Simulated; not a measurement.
Geometry relaxation, with input and output: Rh

Rh (Fm-3m, 1 atom in the cell), computed with DFT, PBEsol, PAW with the program's default frozen-core files, scalar-relativistic, no spin polarisation.

The structure was built on a prototype by a generator; it need not be a known phase. It belongs to a series of runs on one base structure; here: cell relaxed at zero pressure. Figures and captions count atoms from 1; the log counts them from 0 in places.

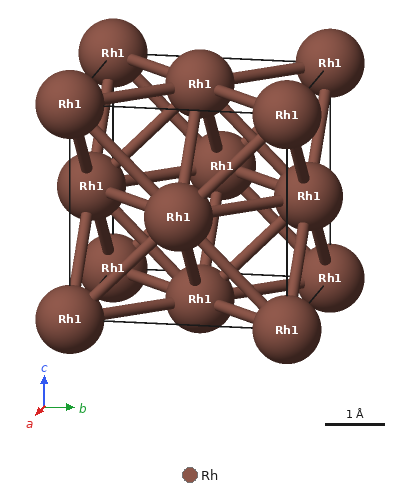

*The input geometry (ball-and-stick view of the cell 4 times as large as that of the calculation, set on its symmetry axes, seen slightly off an axis; atoms are numbered from 1 in the order of the input). An atom can appear more than once, as a periodic image.*

Near neighbours in the periodic cell (some may lie outside the picture): Rh has 12 Rh at 2.67 Å.

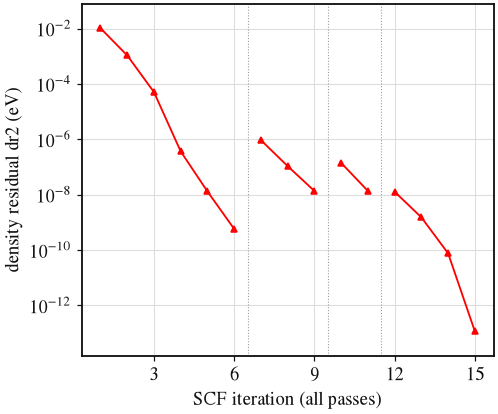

*Convergence of the self-consistent field: density residual dr2 against the SCF iteration. The dotted lines part the SCF passes of the relaxation: geometry steps, rejected trials and re-solves on a re-selected basis.*

The passes take 6, 3, 2 and 4 iterations.

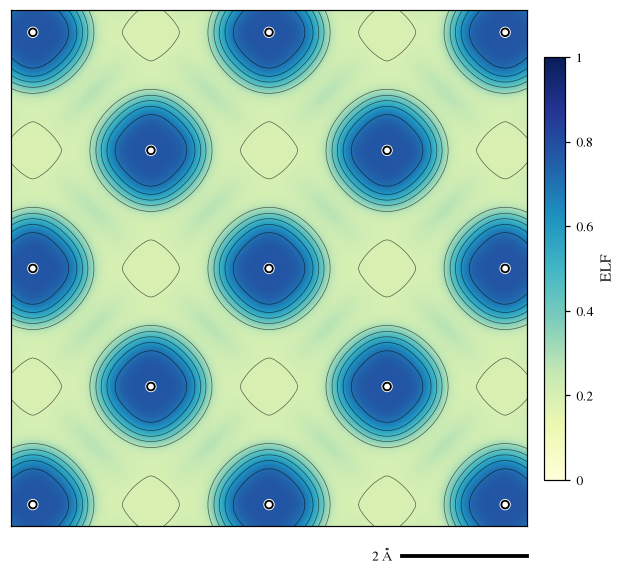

*ELF on the (010) plane of the conventional cell. Circles mark the nuclei in the plane (Rh).*

Atoms in the plane: Rh. Rh–Rh (2.67 Å): the ELF is about 0.25 at the midpoint (no shared electron pair). The strong features right at Rh lie inside the PAW spheres (semicore, d or f shells) and say nothing about bonding. The fields are those of the smooth PAW valence density.

These pictures come from the run below.

**Input file**
```yaml
crystal:
  lattice:
    - [0.0, 1.8901148648, 1.8901148648]
    - [1.8901148648, 0.0, 1.8901148648]
    - [1.8901148648, 1.8901148648, 0.0]
  atoms:
    - { symbol: Rh, position: [0.0, 0.0, 0.0] }
kpoints:
  mp_grid: { grid: [18, 18, 18] }
scf:
  occupations: { method: fermi_dirac, width: 0.08 }
hamiltonian:
  xc: pbesol
  pseudopotentials: { kind: paw }
output:
  forces: true
  stress: true
  write_density: true
  write_potential: true
  elf: true
  volumetric_format: npy
relax:
  f_tol: 0.005
  max_steps: 40
  cell: {}
```

Command:
```bash
dft run input.yaml --threads 1 --pin off --max-ram 3584MiB --backend cpu --events-out ev --progress --plain --runs-dir out
```

**Output**
```
Engine: dft, aarch64-unknown-linux-gnu
Pseudopotentials: kind: paw
Pseudopotential: Rh, paw, valence charge 17, recommended cutoff 420 eV (normal), Rh.paw
Functional definition: PBEsol
  exchange = pbesol_x
  correlation = pbesol_c
Crystal: 1 atoms, lattice volume = 13.505 Å³
Basis set: ecut = 420 eV, 259 PW (Γ), exchange–correlation on 36×36×36 points (8 copies of the dense FFT grid, shifted against one another)
Bands: 13, of which v1, the nominal top of the filled ones, is band 9 counted from 1 (8 counted from 0)
Symmetry: 48 space group operations
Space group: Fm-3m (ITA 225), of the structure as read, at distance tolerance 2.4e-5 Å
k-points: 195 of 5832
Non-local potential: Rh, projectors of the file, l = 0: 3, l = 1: 2, l = 2: 2, l = 3: 1
PAW form: soft (Blöchl's): semilocal exchange-correlation on the pseudo side does not see the compensation charge
PAW frozen core: Rh, regenerated for the run's functional, and the local potential with it (the file was generated under x = pbe(κ = 0.804, μ = 0.2195149727645171), c = pbe(β = 0.06672455060314922))
PAW one-centre angular grid: Rh, 590 points (default); XC on 64 Gauss nodes
Initial density: superposition of atomic densities (neutral atoms: chi_scale 0, normalization atom), corrected by the library's trained network
Initial wavefunctions: pseudopotential atomic-orbital guess
Functional: x = pbesol(κ = 0.804, μ = 0.12345679012345678), c = pbesol(β = 0.046)
SCF iter   1: F=—  HF=-6338.762662 eV  |F-HF|=—  |Δ(HF+E_count)|=         —  Δρ=9.75e-3  dr2=1.03e-2  ethr=1.77e-3  ⟨swp⟩=5.0  Hψ=14020  notcnv=0
preconditioner: auto → none  [metal: Δε(μ)=0.012 eV  Ē_g=14.125 eV  σ=0.080 eV  W_gap=0.04  n_scr=0 (ndim 8)  ℏωp=30.3 eV  f_vac=0.000  D(μ)=1.26/eV (n_scr^D=14)]
SCF iter   2: F=—  HF=-6338.759780 eV  |F-HF|=—  |Δ(HF+E_count)|=   2.88e-3  Δρ=3.75e-3  dr2=1.07e-3  ethr=6.07e-5  ⟨swp⟩=2.7  Hψ=6002  notcnv=0
SCF iter   3: F=—  HF=-6338.759471 eV  |F-HF|=—  |Δ(HF+E_count)|=   3.09e-4  Δρ=1.44e-3  dr2=5.07e-5  ethr=6.28e-6  ⟨swp⟩=2.4  Hψ=3762  notcnv=0
SCF iter   4: F=—  HF=-6338.759464 eV  |F-HF|=—  |Δ(HF+E_count)|=   7.33e-6  Δρ=9.30e-5  dr2=3.65e-7  ethr=2.98e-7  ⟨swp⟩=2.0  Hψ=4213  notcnv=0
iter 5 did not close the SCF: its close was put off for the readings that it lacked (scf_convergence_deferred on its scf_iter line)
SCF iter   5: F=-6338.759464 eV  HF=-6338.759464 eV  |F-HF|=1.94e-9  |Δ(HF+E_count)|=   6.04e-8  Δρ=2.23e-5  dr2=1.31e-8  ethr=2.15e-9  ⟨swp⟩=2.0  Hψ=4167  notcnv=0
SCF iter   6: F=-6338.759464 eV  HF=-6338.759464 eV  |F-HF|=1.86e-10  |Δ(HF+E_count)|=  6.18e-11  Δρ=4.75e-6  dr2=5.77e-10  ethr=7.68e-11  ⟨swp⟩=5.0  Hψ=12469  notcnv=0
SCF 1 converged in 6 iterations: F = -6338.759464 eV  dr2 = 5.77e-10
  greatest PAW one-centre occupation: 1.000 electrons in one spin orbital (limit 2), on the Rh atom at site 0 (counted from 0), in its partial waves of l = 0
relax step   1: F+E_penalty+E_count = -6338.75946369 eV  Δ(F+E_penalty+E_count) = +0.000e0 eV  max|allowed force component| = 0.000e0 eV/Å  Δτ_max = 0.0000 Å  P = +0.148 GPa  Ω = 13.505 Å³  (6 SCF iters, dr2 threshold 1.00e-7 eV, accepted)
Crystal: 1 atoms, lattice volume = 13.517 Å³
Initial density: handed on by an earlier stage of this run
Initial wavefunctions: those handed on with the density
iter 1 solved again at ethr=5.09e-9 eV; its pass at ethr=3.10e-3 eV (dr2=8.65e-7 eV) is discarded
SCF iter   1: F=—  HF=-6338.759456 eV  |F-HF|=—  |Δ(HF+E_count)|=         —  Δρ=9.01e-5  dr2=9.30e-7  ethr=5.09e-9  ⟨swp⟩=2.0  Hψ=16443  notcnv=0
preconditioner: auto → none  [metal: Δε(μ)=0.016 eV  Ē_g=14.138 eV  σ=0.080 eV  W_gap=0.05  n_scr=0 (ndim 8)  ℏωp=30.3 eV  f_vac=0.000  D(μ)=1.27/eV (n_scr^D=14)]
SCF iter   2: F=—  HF=-6338.759458 eV  |F-HF|=—  |Δ(HF+E_count)|=   1.33e-6  Δρ=4.35e-5  dr2=1.07e-7  ethr=5.09e-9  ⟨swp⟩=2.2  Hψ=3598  notcnv=0
SCF iter   3: F=-6338.759458 eV  HF=-6338.759458 eV  |F-HF|=2.79e-9  |Δ(HF+E_count)|=   2.00e-8  Δρ=1.81e-5  dr2=1.36e-8  ethr=3.24e-10  ⟨swp⟩=7.0  Hψ=12588  notcnv=0
SCF 2 converged in 3 iterations: F = -6338.759458 eV  dr2 = 1.36e-8
relax step   2: F+E_penalty+E_count = -6338.75945759 eV  Δ(F+E_penalty+E_count) = +6.098e-6 eV  max|allowed force component| = 0.000e0 eV/Å  Δτ_max = 0.0000 Å  P = -0.117 GPa  Ω = 13.517 Å³  energy of the carried Pulay correction = -7.302e-6 eV  (3 SCF iters, dr2 threshold 5.51e-8 eV, accepted)
Crystal: 1 atoms, lattice volume = 13.512 Å³
iter 1 solved again at ethr=7.66e-10 eV; its pass at ethr=3.10e-3 eV (dr2=1.30e-7 eV) is discarded
SCF iter   1: F=—  HF=-6338.759461 eV  |F-HF|=—  |Δ(HF+E_count)|=         —  Δρ=3.28e-5  dr2=1.40e-7  ethr=7.66e-10  ⟨swp⟩=2.0  Hψ=16452  notcnv=0
preconditioner: auto → none  [metal: Δε(μ)=0.016 eV  Ē_g=14.142 eV  σ=0.080 eV  W_gap=0.05  n_scr=0 (ndim 8)  ℏωp=30.3 eV  f_vac=0.000  D(μ)=1.27/eV (n_scr^D=14)]
SCF iter   2: F=-6338.759463 eV  HF=-6338.759463 eV  |F-HF|=1.12e-8  |Δ(HF+E_count)|=   1.48e-6  Δρ=1.26e-5  dr2=1.36e-8  ethr=2.00e-10  ⟨swp⟩=5.1  Hψ=13969  notcnv=0
SCF 3 converged in 2 iterations: F = -6338.759463 eV  dr2 = 1.36e-8
relax step   3: F+E_penalty+E_count = -6338.75946274 eV  Δ(F+E_penalty+E_count) = -5.151e-6 eV  max|allowed force component| = 0.000e0 eV/Å  Δτ_max = 0.0000 Å  P = -0.000 GPa  Ω = 13.512 Å³  energy of the carried Pulay correction = -4.089e-6 eV  (2 SCF iters, dr2 threshold 3.40e-8 eV, accepted)
Initial wavefunctions: pseudopotential atomic-orbital guess (no wavefunctions were taken with the density)
iter 1 solved again at ethr=1.11e-8 eV; its pass at ethr=3.10e-3 eV (dr2=1.88e-6 eV) is discarded
SCF iter   1: F=—  HF=-6338.759468 eV  |F-HF|=—  |Δ(HF+E_count)|=         —  Δρ=1.20e-5  dr2=1.27e-8  ethr=1.11e-8  ⟨swp⟩=3.2  Hψ=21380  notcnv=0
SCF iter   2: F=—  HF=-6338.759469 eV  |F-HF|=—  |Δ(HF+E_count)|=   1.51e-6  Δρ=3.48e-6  dr2=1.51e-9  ethr=7.46e-11  ⟨swp⟩=2.1  Hψ=3981  notcnv=0
SCF iter   3: F=—  HF=-6338.759469 eV  |F-HF|=—  |Δ(HF+E_count)|=  3.83e-10  Δρ=1.38e-6  dr2=7.55e-11  ethr=8.90e-12  ⟨swp⟩=2.3  Hψ=3560  notcnv=0
SCF iter   4: F=-6338.759469 eV  HF=-6338.759469 eV  |F-HF|=1.82e-12  |Δ(HF+E_count)|=  1.18e-11  Δρ=6.99e-8  dr2=1.15e-13  ethr=1.00e-12  ⟨swp⟩=5.0  Hψ=9468  notcnv=0
SCF 4 converged in 4 iterations: F = -6338.759469 eV  dr2 = 1.15e-13
relax step   4: F+E_penalty+E_count = -6338.75946907 eV  Δ(F+E_penalty+E_count) = -6.327e-6 eV  max|allowed force component| = 0.000e0 eV/Å  Δτ_max = 0.0000 Å  P = -0.000 GPa  Ω = 13.512 Å³  stress off target by 3.17e-4 GPa  SCF on the basis re-selected at this cell (its energy is not comparable with the rows above)  (4 SCF iters)
basis re-selected at this cell: Δ(F+E_penalty+E_count) = -6.327e-6 eV, ΔP = +0.000 GPa vs the last step (what re-selecting the basis moved, of the pressure what is left beyond the Pulay correction that the steps carried, after the strain that the cell walked since its last selection, with what the two solves' SCF thresholds leave and, on support functions, any second-order correction that the steps lacked; it is no measure of the basis error at this ecutwfc). This SCF's stress stands 3.17e-4 GPa from its target on what of the cell is left free (relax.cell.stress_tol is 5.00e-2 GPa) and its largest allowed force component is 0.00e0 eV/Å (relax.f_tol is 5.00e-3 eV/Å): within both
SCF converged after 4 iterations
Free energy (F): -6338.759469 eV
Harris-Foulkes:  -6338.759469 eV  (|F-HF|=1.82e-12)
Internal energy: -6338.732528 eV  (E = F + TS)
E sigma→0 (E₀):  -6338.745998 eV
Entropy (-TS):   -0.026941 eV (-26.941 meV/atom)
Fermi energy:    22.745288 eV
--- Per-component energies (eV) ---
  E_band       = -80.146512
  E_kinetic    = 573.692775
  E_local      = -1541.976513  (includes V_loc(G=0)·N_el)
  E_nonlocal   = 356.266983
  E_hartree    = 540.861074
  E_xc         = -220.840536
  E_vxc        = -278.270996  (∫ρ·V_xc dr)
  E_paw        = -3523.795057  (= ΣΔE_a)
  E_vpaw       = -271.581708  (= ΣTr[D̂ρ^β])
  E_aug_tail   = 0.000802  (compensation charges beyond the density's cutoff)
  E_ewald      = -2523.218255
  E_core_change = 0.276200  (= ΣΔE_core)
  E_smearing   = -0.026941  (= −TS)
  E_closure    = 0.000000  (closes the sum)
  Σ components = -6338.759469   (vs F -6338.759469, Δ=0.00e0)
--- Forces (eV/Å), atoms counted from 1 ---
  atom   1  Rh    -0.00000000     0.00000000     0.00000000
  max |Σ_I F_I| component: 2.30e-31 eV/Å
--- Stress (GPa, compression-positive) ---
       -0.000317      -0.000000      -0.000000
       -0.000000      -0.000317      -0.000000
       -0.000000       0.000000      -0.000317
  P = ⅓ Tr σ = -0.0003 GPa (-0.003 kbar)
--- Band table (eV; the first three rows and the last of 195) ---
  k-point 0: bands = ["-56.1257", "-23.5896", "-23.5896", "-23.5896", "14.5629", "19.5617", "19.5617", "19.5617", "21.7321", "21.7321", "38.4593", "43.8780", "43.8780"]
  k-point 1: bands = ["-56.1221", "-23.6141", "-23.5929", "-23.5929", "14.6898", "19.5041", "19.6122", "19.6122", "21.7033", "21.7033", "38.6450", "43.2212", "44.0620"]
  k-point 2: bands = ["-56.1115", "-23.6842", "-23.6024", "-23.6024", "15.0537", "19.3601", "19.7444", "19.7444", "21.6411", "21.6411", "39.1448", "41.8322", "44.6027"]
  k-point 194: bands = ["-55.9628", "-24.1440", "-24.0658", "-23.8851", "17.5035", "18.3635", "19.3099", "21.5741", "23.7742", "31.6667", "33.1548", "34.0773", "35.5408"]
--- Relaxed structure (3 steps of the walk, 3 accepted, 1 SCFs on fresh bases) ---
  F+E_penalty+E_count = -6338.75946907 eV   max|allowed force component| = 0.000e0 eV/Å   (the final SCF, on the basis selected at the relaxed cell)
  cell:  # Å, volume = 13.5118 Å³
    - [-5.4775249353627595e-34, 1.890432211039523, 1.890432211039523]
    - [1.890432211039523, -1.2738430082238973e-34, 1.890432211039523]
    - [1.890432211039523, 1.890432211039523, -3.184607520559744e-34]
  atoms:
    - { symbol: Rh, position: [0.0, 0.0, 0.0] }
```

**File v_z.tsv**
```
# z_ang	v_es[eV]	v_tot[eV]
# format = dft-planar-average/11
# xc	pbesol
# density_cutoff_ev	1680
# datasets	Rh=:simpson_from_first_knot:soft:shift=-741675
# lattice	-0.000000000	1.890432211	1.890432211
# lattice	1.890432211	-0.000000000	1.890432211
# lattice	1.890432211	1.890432211	-0.000000000
# sites	1
# site	45	0.000000000	0.000000000	0.000000000
0.000000	-3.973581e0	-2.099077e1
0.148526	-3.178942e0	-2.002405e1
0.297053	-8.812565e-1	-1.722721e1
0.445579	2.680389e0	-1.288992e1
0.594106	7.117805e0	-7.487229e0
0.742632	1.186978e1	-1.697984e0
0.891158	1.623097e1	3.637934e0
1.039685	1.953127e1	7.713779e0
1.188211	2.139607e1	1.005833e1
1.336737	2.194223e1	1.076287e1
1.485264	2.139607e1	1.005833e1
1.633790	1.953127e1	7.713779e0
1.782317	1.623097e1	3.637934e0
1.930843	1.186978e1	-1.697984e0
2.079369	7.117805e0	-7.487229e0
2.227896	2.680389e0	-1.288992e1
2.376422	-8.812565e-1	-1.722721e1
2.524948	-3.178942e0	-2.002405e1
```

**Trajectory as extended XYZ (Å, eV, eV/Å), 4 frames, from step=1 to step=4**
```
1
Lattice="0.0000 1.8901 1.8901 1.8901 0.0000 1.8901 1.8901 1.8901 0.0000" Properties=species:S:1:pos:R:3:forces:R:3 step=1 energy=-6338.75946 pressure_GPa=0.15
Rh    0.0000    0.0000    0.0000    0.0000   0.0000   0.0000
1
Lattice="0.0000 1.8907 1.8907 1.8907 0.0000 1.8907 1.8907 1.8907 0.0000" Properties=species:S:1:pos:R:3:forces:R:3 step=2 energy=-6338.75946 pressure_GPa=-0.12
Rh    0.0000    0.0000    0.0000    0.0000   0.0000   0.0000
1
Lattice="0.0000 1.8904 1.8904 1.8904 0.0000 1.8904 1.8904 1.8904 0.0000" Properties=species:S:1:pos:R:3:forces:R:3 step=3 energy=-6338.75946 pressure_GPa=-0.00
Rh    0.0000    0.0000    0.0000    0.0000   0.0000   0.0000
1
Lattice="0.0000 1.8904 1.8904 1.8904 0.0000 1.8904 1.8904 1.8904 0.0000" Properties=species:S:1:pos:R:3:forces:R:3 step=4 energy=-6338.75947 pressure_GPa=-0.00
Rh    0.0000    0.0000    0.0000    0.0000   0.0000   0.0000
```

**Results in brief**

| quantity | value |
| --- | --- |
| outcome | converged |
| space group (tolerance 0.01 Å) | Fm-3m (225) |
| electrons treated | 17 |
| free energy | −6338.7595 eV |
| Fermi energy | 22.745 eV |
| pressure | 0.00 GPa |
| final volume | 13.51 Å³ |
| largest force (length of the vector) at the end | under 0.001 eV/Å |
| final cell | a = 2.673 Å, b = 2.673 Å, c = 2.673 Å, α = 60.00°, β = 60.00°, γ = 60.00° |
| hardware | 1 thread of Arm Neoverse V2, 112 GiB of memory available, shared host |
| wall time | 5.9 s |
| peak memory | 0.31 GiB |
